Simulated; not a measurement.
## Band-structure calculation of AlGaN₂

AlGaN₂ (P3m1, 8 atoms in the cell), computed with DFT, PBE, plane waves, PAW, no spin polarisation.

The structure was built on a prototype by a generator; it need not be a known phase. The geometry comes from this level: r2SCAN. Figures and captions count atoms from 1; the log counts them from 0 in places.

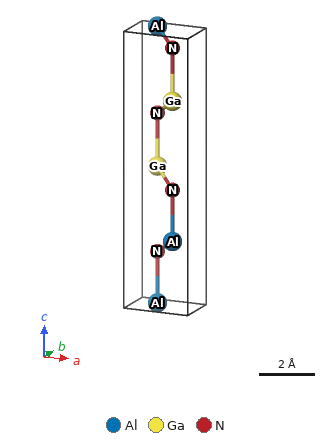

**Figure 1.** The structure (ball-and-stick view of the cell of the calculation, seen slightly off an axis). An atom can appear more than once, as a periodic image.

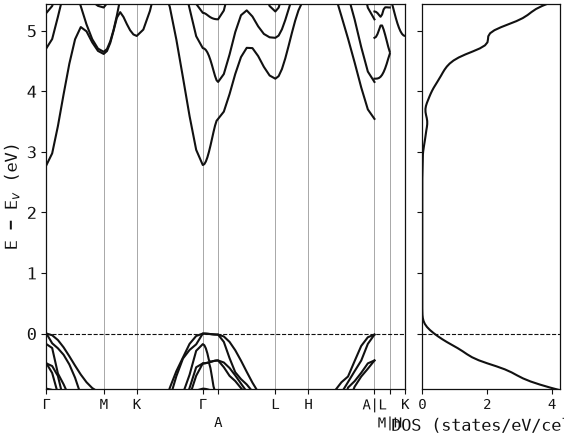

**Figure 2.** Band structure along Γ–M–K–Γ–A–L–H–A|L–M|H–K and density of states (the curve is built from the levels of the k mesh with Gaussians 0.3 eV wide, which also blur the band edges), with energies from the valence-band top. There is a gap of 2.78 eV on this path, direct, at Γ.

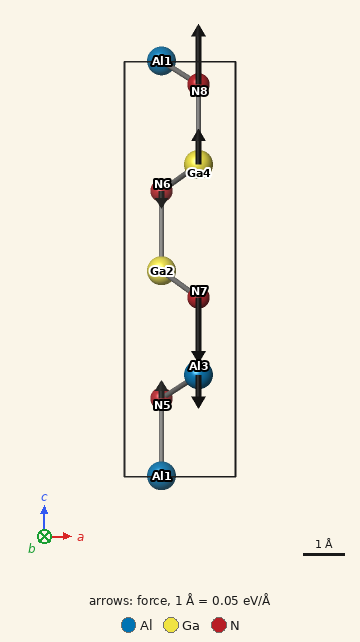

**Figure 3.** Forces on the atoms as black arrows (ball-and-stick view of the cell of the calculation, along the b axis; atoms are numbered from 1 in the order of the input); the smallest are left out. The largest act on N7 (0.08 eV/Å); N8 (0.07 eV/Å); Ga4 (0.04 eV/Å); Al3 (0.04 eV/Å). The geometry is not a stationary point of this energy.

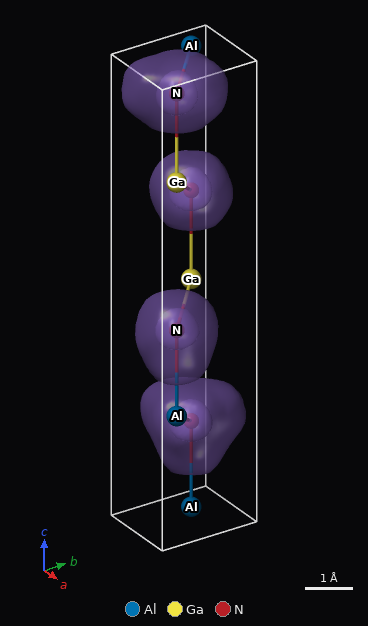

**Figure 4.** Isosurface of the ELF at 0.7 (purple), seen slightly off an axis. Core shells and regions of very low density are left out. Sticks mark near contacts. The outline is the cell set on symmetry axes. Along the contacts the grid gives the following. Ga–N (1.93 Å): the ELF is about 0.50 at the midpoint. The plotted fields are those of the smooth pseudo-waves, so they aren't physical inside the PAW spheres.

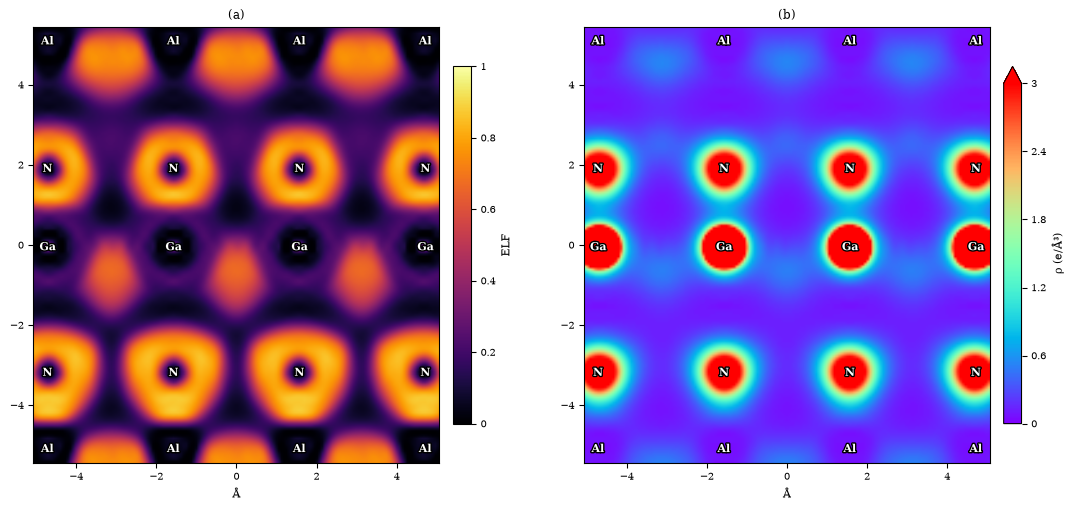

**Figure 5.** (a) electron localisation function; (b) valence electron density on the (010) plane of the conventional cell. The section cuts through Al, Ga and N sites. Al–N (1.89 Å): the density is about 0.7 e/Å³ at the midpoint; the ELF peaks at about 0.90 between the atoms (a polar covalent bond). Ga–N (1.96 Å): ρ at the midpoint is about 0.77 e/Å³; the ELF is about 0.50 at the midpoint. Away from the nuclei the density in this plane falls to 0.06 e/Å³ at its lowest.

These pictures come from the run below.

Input
```yaml
crystal:
  lattice:
    - [3.1441862093, 0.0, 0.0]
    - [-1.5720931046, 2.7229451315, 0.0]
    - [0.0, 0.0, 10.1771901798]
  atoms:
    - { symbol: Al, position: [0.3333333333, 0.6666666667, 0.0019770321] }
    - { symbol: Ga, position: [0.3333333333, 0.6666666667, 0.4963052748] }
    - { symbol: Al, position: [0.6666666667, 0.3333333333, 0.2455518823] }
    - { symbol: Ga, position: [0.6666666667, 0.3333333333, 0.7524408572] }
    - { symbol: "N", position: [0.3333333333, 0.6666666667, 0.1881416087] }
    - { symbol: "N", position: [0.3333333333, 0.6666666667, 0.6885464932] }
    - { symbol: "N", position: [0.6666666667, 0.3333333333, 0.4316343864] }
    - { symbol: "N", position: [0.6666666667, 0.3333333333, 0.9454024653] }
kpoints:
  mp_grid: { grid: [12, 12, 4] }
  band_path:
    path:
      - [[0.0, 0.0, 0.0], [0.5, 1.543936772386e-17, -4.533346954856e-18], [0.3333333333333, 0.3333333333333, -3.022231303238e-18], [0.0, 0.0, 0.0], [-4.450811486463e-36, 9.421248699837e-36, 0.5], [0.5, 1.554751266394e-17, 0.5], [0.3333333333333, 0.3333333333333, 0.5], [-4.450811486463e-36, 9.421248699837e-36, 0.5]]
      - [[0.5, 1.554751266394e-17, 0.5], [0.5, 1.543936772386e-17, -4.533346954856e-18]]
      - [[0.3333333333333, 0.3333333333333, 0.5], [0.3333333333333, 0.3333333333333, -3.022231303238e-18]]
    npoints: 10
hamiltonian:
  xc: pbe
scf:
  occupations: { method: fermi_dirac, width: 0.02 }
  n_extra_bands: 6
output:
  forces: true
  stress: true
  eigenvalues: true
  write_density: true
  write_potential: true
  elf: true
  volumetric_format: npy
```

Run as:
```bash
dft run input.yaml --threads 4 --pin off --max-ram 6451MiB --backend cpu --events-out ev --progress --plain --runs-dir out
```

What the program printed
```
scf.n_extra_bands = 6 over 26 filled bands (N_el = 52.0): the run solves 32 bands
Engine: dft, x86_64-unknown-linux-gnu
Pseudopotentials: kind: paw
Pseudopotential: Al, paw, valence charge 3, recommended cutoff 420 eV (normal), Al.paw
Pseudopotential: Ga, paw, valence charge 13, recommended cutoff 420 eV (normal), Ga.paw
Pseudopotential: N, paw, valence charge 5, recommended cutoff 420 eV (normal), N.paw
Functional definition: PBE
  parameter kappa = 0.804
  parameter beta = 0.06672455060314922
  exchange = pbe_x(kappa = kappa, mu = beta*pi^2/3)
  correlation = pbe_c(beta = beta)
Crystal: 8 atoms, lattice volume = 87.131 Å³
Basis set: ecut = 420 eV, 1679 PW (Γ), exchange–correlation on 48×48×144 points (8 copies of the dense FFT grid, shifted against one another)
Bands: 32, of which v1, the nominal top of the filled ones, is band 26 counted from 1 (25 counted from 0)
Symmetry: 6 space group operations
Space group: P3m1 (ITA 156), of the structure as read, at distance tolerance 4.4e-5 Å
k-points: 69 of 576 (time reversal used)
Non-local potential: Al, projectors of the file, l = 0: 2, l = 1: 2, l = 2: 1
Non-local potential: Ga, projectors of the file, l = 0: 2, l = 1: 2, l = 2: 3, l = 3: 1
Non-local potential: N, projectors of the file, l = 0: 2, l = 1: 2, l = 2: 1
PAW form: soft (Blöchl's): semilocal exchange-correlation on the pseudo side does not see the compensation charge
PAW one-centre angular grid: Al, 110 points (default); XC on 64 Gauss nodes
PAW one-centre angular grid: Ga, 590 points (default); XC on 64 Gauss nodes
PAW one-centre angular grid: N, 110 points (default); XC on 64 Gauss nodes
Initial density: superposition of atomic densities (neutral atoms: chi_scale 0, normalization atom), corrected by the library's trained network
Initial wavefunctions: pseudopotential atomic-orbital guess
Functional: x = pbe(κ = 0.804, μ = 0.2195149727645171), c = pbe(β = 0.06672455060314922)
SCF iter   1: F=—  HF=-10184.240095 eV  |F-HF|=—  |Δ(HF+E_count)|=         —  Δρ=1.55e-3  dr2=8.41e-3  ethr=1.77e-3  ⟨swp⟩=7.0  Hψ=9924  notcnv=0
preconditioner: auto → Resta (q_TF=auto, 2.503 Å⁻¹)  ε∞=4.6  [insulator: Δε(μ)=2.820 eV  Ē_g=15.070 eV  σ=0.020 eV  W_gap=1.00  n_scr=26 (ndim 8)  ℏωp=28.7 eV  f_vac=0.000  D(μ)=0.00/eV (n_scr^D=0)  ε∞_Penn≈4.6]
SCF iter   2: F=—  HF=-10184.238999 eV  |F-HF|=—  |Δ(HF+E_count)|=   1.10e-3  Δρ=9.53e-4  dr2=1.63e-3  ethr=1.62e-5  ⟨swp⟩=2.2  Hψ=4685  notcnv=0  defer=116
SCF iter   3: F=—  HF=-10184.238807 eV  |F-HF|=—  |Δ(HF+E_count)|=   1.92e-4  Δρ=4.17e-4  dr2=3.40e-4  ethr=3.13e-6  ⟨swp⟩=2.8  Hψ=3824  notcnv=0  defer=116
SCF iter   4: F=—  HF=-10184.238745 eV  |F-HF|=—  |Δ(HF+E_count)|=   6.20e-5  Δρ=1.34e-4  dr2=1.64e-5  ethr=6.54e-7  ⟨swp⟩=2.8  Hψ=3775  notcnv=0  defer=116
SCF iter   5: F=—  HF=-10184.238751 eV  |F-HF|=—  |Δ(HF+E_count)|=   6.60e-6  Δρ=6.33e-5  dr2=3.01e-6  ethr=3.16e-8  ⟨swp⟩=2.0  Hψ=3874  notcnv=0  defer=116
SCF iter   6: F=—  HF=-10184.238751 eV  |F-HF|=—  |Δ(HF+E_count)|=   5.69e-7  Δρ=2.10e-5  dr2=2.76e-7  ethr=5.79e-9  ⟨swp⟩=2.0  Hψ=3854  notcnv=0  defer=116
SCF iter   7: F=-10184.238751 eV  HF=-10184.238751 eV  |F-HF|=4.91e-11  |Δ(HF+E_count)|=   1.30e-7  Δρ=7.54e-6  dr2=4.29e-8  ethr=1.92e-10  ⟨swp⟩=12.3  Hψ=14788  notcnv=0
SCF 1 converged in 7 iterations: F = -10184.238751 eV  dr2 = 4.29e-8
  greatest PAW one-centre occupation: 0.995 electrons in one spin orbital (limit 2), on the Ga atom at site 1 (counted from 0), in its partial waves of l = 2
NSCF: frozen V_eff on 93 k-points
SCF converged after 7 iterations
Free energy (F): -10184.238751 eV
Harris-Foulkes:  -10184.238751 eV  (|F-HF|=4.91e-11)
Internal energy: -10184.238751 eV  (E = F + TS)
E sigma→0 (E₀):  -10184.238751 eV
Fermi energy:    10.097722 eV
--- Per-component energies (eV) ---
  E_band       = 6.406003
  E_kinetic    = 814.044259
  E_local      = -6282.387693  (includes V_loc(G=0)·N_el)
  E_nonlocal   = 1059.653889
  E_hartree    = 2910.428241
  E_xc         = -461.674649
  E_vxc        = -484.765671  (∫ρ·V_xc dr)
  E_paw        = -5430.892444  (= ΣΔE_a)
  E_vpaw       = -920.995551  (= ΣTr[D̂ρ^β])
  E_aug_tail   = 0.000268  (compensation charges beyond the density's cutoff)
  E_ewald      = -2793.410622
  E_smearing   = -0.000000  (= −TS)
  E_closure    = -0.000000  (closes the sum)
  Σ components = -10184.238751   (vs F -10184.238751, Δ=0.00e0)
--- Forces (eV/Å), atoms counted from 1 ---
  atom   1  Al    -0.00000000     0.00000000     0.00241263
  atom   2  Ga     0.00000000     0.00000000     0.00116667
  atom   3  Al     0.00000000     0.00000000    -0.04211485
  atom   4  Ga     0.00000000     0.00000000     0.04414091
  atom   5  N      0.00000000     0.00000000     0.02289194
  atom   6  N      0.00000000     0.00000000    -0.02185049
  atom   7  N     -0.00000000     0.00000000    -0.08118538
  atom   8  N     -0.00000000     0.00000000     0.07445207
  max |Σ_I F_I| component: 8.65e-5 eV/Å
--- Stress (GPa, compression-positive) ---
        5.475529       0.000000      -0.000000
        0.000000       5.475529       0.000000
       -0.000000       0.000000       5.435933
  P = ⅓ Tr σ = 5.4623 GPa (54.623 kbar)
--- Band table (eV; the first three rows and the last of 69) ---
  k-point 0: bands = ["-7.1529", "-6.5470", "-6.3664", "-5.4803", "-4.6695", "-4.6695", "-4.5514", "-4.5514", "-4.4494", "-4.3862", "-4.3862", "-4.2646", "-4.2646", "-3.5085", "1.9451", "4.9028", "4.9870", "7.4001", "7.4001", "7.7789", "7.7789", "8.1960", "8.1960", "8.5142", "8.6886", "8.6886", "11.4716", "13.4017", "13.9849", "14.5545", "17.6634", "17.8063"]
  k-point 1: bands = ["-7.1165", "-6.6772", "-6.2827", "-5.4649", "-4.6695", "-4.6695", "-4.5514", "-4.5514", "-4.3967", "-4.3862", "-4.3862", "-4.2647", "-4.2647", "-3.5879", "2.1679", "3.9119", "6.0360", "7.4095", "7.4095", "7.7526", "7.7526", "8.1189", "8.2208", "8.2208", "8.6803", "8.6803", "11.7914", "13.2040", "13.9116", "14.5886", "17.6158", "18.0803"]
  k-point 2: bands = ["-7.0639", "-6.7868", "-6.2359", "-5.4497", "-4.6695", "-4.6695", "-4.5514", "-4.5514", "-4.3862", "-4.3862", "-4.3307", "-4.2646", "-4.2646", "-3.6797", "2.5523", "3.2644", "6.8571", "7.4200", "7.4200", "7.4667", "7.7273", "7.7273", "8.2447", "8.2447", "8.6716", "8.6716", "12.2338", "12.8435", "13.8777", "14.6033", "17.6576", "18.1862"]
  k-point 68: bands = ["-6.2274", "-5.9404", "-5.2385", "-4.5923", "-4.5007", "-4.4346", "-4.3957", "-4.3835", "-4.3510", "-4.3139", "-4.2986", "-3.7315", "-2.6356", "-2.5772", "2.8882", "2.9216", "3.6747", "3.8202", "3.8752", "3.8995", "5.3816", "5.5206", "6.5472", "6.6268", "6.7450", "6.8088", "14.2145", "14.6189", "15.8002", "15.8622", "16.4425", "17.0550"]
```

File v_z.tsv
```
# z_ang	v_es[eV]	v_tot[eV]
# format = dft-planar-average/11
# xc	pbe
# density_cutoff_ev	1680
# datasets	Al=:simpson_from_first_knot:soft	Ga=:simpson_from_first_knot:soft	N=:simpson_from_first_knot:soft
# lattice	3.144186209	-0.000000000	0.000000000
# lattice	-1.572093105	2.722945132	0.000000000
# lattice	0.000000000	0.000000000	10.177190180
# sites	8
# site	13	0.000000000	1.815296754	0.020120632
# site	31	0.000000000	1.815296754	5.050993169
# site	13	1.572093105	0.907648377	2.499028205
# site	31	1.572093105	0.907648377	7.657733703
# site	7	0.000000000	1.815296754	1.914752932
# site	7	0.000000000	1.815296754	7.007468609
# site	7	1.572093105	0.907648377	4.392825239
# site	7	1.572093105	0.907648377	9.621540686
0.000000	2.702311e0	-9.623990e0
0.141350	3.949143e0	-7.540812e0
0.282700	4.502030e0	-5.991750e0
0.424050	4.948067e0	-4.482782e0
0.565399	5.783747e0	-2.777664e0
0.706749	7.103133e0	-1.159851e0
0.848099	8.646296e0	3.253593e-1
0.989449	9.850195e0	1.272998e0
1.130799	1.036166e1	1.354552e0
1.272149	9.761029e0	1.284952e-1
1.413499	7.859014e0	-2.551600e0
1.554848	5.028742e0	-6.088155e0
1.696198	1.899984e0	-9.809694e0
1.837548	-6.261569e-1	-1.282062e1
1.978898	-1.781447e0	-1.444052e1
2.120248	-1.388511e0	-1.437629e1
2.261598	1.195832e-1	-1.287745e1
2.402948	1.998428e0	-1.062468e1
2.544298	3.577357e0	-8.366829e0
2.685647	4.426848e0	-6.589551e0
2.826997	4.823069e0	-5.162743e0
2.968347	5.420316e0	-3.505969e0
3.109697	6.491481e0	-1.778692e0
3.251047	7.999380e0	-1.283169e-1
3.392397	9.485300e0	1.221562e0
3.533747	1.046325e1	1.868030e0
3.675096	1.059630e1	1.536138e0
3.816446	9.468599e0	-3.492726e-1
3.957796	7.207644e0	-3.464711e0
4.099146	4.291403e0	-7.225985e0
4.240496	1.249231e0	-1.102726e1
4.381846	-1.111926e0	-1.403784e1
4.523196	-2.176662e0	-1.562584e1
4.664545	-1.898077e0	-1.565583e1
4.805895	-6.927170e-1	-1.444788e1
4.947245	8.135207e-1	-1.261822e1
5.088595	2.033372e0	-1.080914e1
5.229945	2.756290e0	-9.326977e0
5.371295	3.471303e0	-7.707234e0
5.512645	4.501983e0	-5.635909e0
5.653995	5.914142e0	-3.172166e0
5.795344	7.650675e0	-7.150799e-1
5.936694	9.345190e0	1.109984e0
6.078044	1.046367e1	2.165423e0
6.219394	1.084490e1	2.280819e0
6.360744	1.021618e1	9.653818e-1
6.502094	8.340471e0	-1.793537e0
6.643444	5.620141e0	-5.426724e0
6.784793	2.515209e0	-9.389610e0
6.926143	-2.818070e-1	-1.292940e1
7.067493	-2.004164e0	-1.526337e1
7.208843	-2.345435e0	-1.603337e1
7.350193	-1.521025e0	-1.535076e1
7.491543	-8.248648e-2	-1.372430e1
7.632893	1.350724e0	-1.180481e1
7.774242	2.305225e0	-1.014887e1
7.915592	2.966623e0	-8.647064e0
8.056942	3.847935e0	-6.780765e0
8.198292	5.080570e0	-4.497271e0
8.339642	6.686302e0	-2.006161e0
8.480992	8.443244e0	7.723725e-2
8.622342	9.831363e0	1.436913e0
8.763692	1.049532e1	1.940215e0
8.905041	1.033144e1	1.258534e0
9.046391	8.942389e0	-9.053113e-1
9.187741	6.432128e0	-4.230707e0
9.329091	3.310998e0	-8.056428e0
9.470441	3.593916e-1	-1.159241e1
9.611791	-1.530749e0	-1.399221e1
9.753141	-1.886449e0	-1.478515e1
9.894490	-8.666462e-1	-1.394608e1
10.035840	9.038526e-1	-1.196977e1
```

Key numbers

| quantity | value |
| --- | --- |
| outcome | converged |
| space group (tolerance 0.01 Å) | P3m1 (156) |
| electrons treated | 52 |
| free energy | −10184.2388 eV |
| Fermi energy | 10.098 eV |
| gap on the k-point mesh | 2.78 eV |
| pressure | 5.46 GPa |
| largest force (length of the vector) | 0.081 eV/Å |
| hardware | 4 threads of AMD EPYC (Zen 5), 32 GiB of memory available, shared host |
| wall time | 2.7 s (CPU time 10 s) |
| peak memory | 0.59 GiB |

The cell is under a pressure of 5.5 GPa at this level, so it is not at its volume of zero pressure.
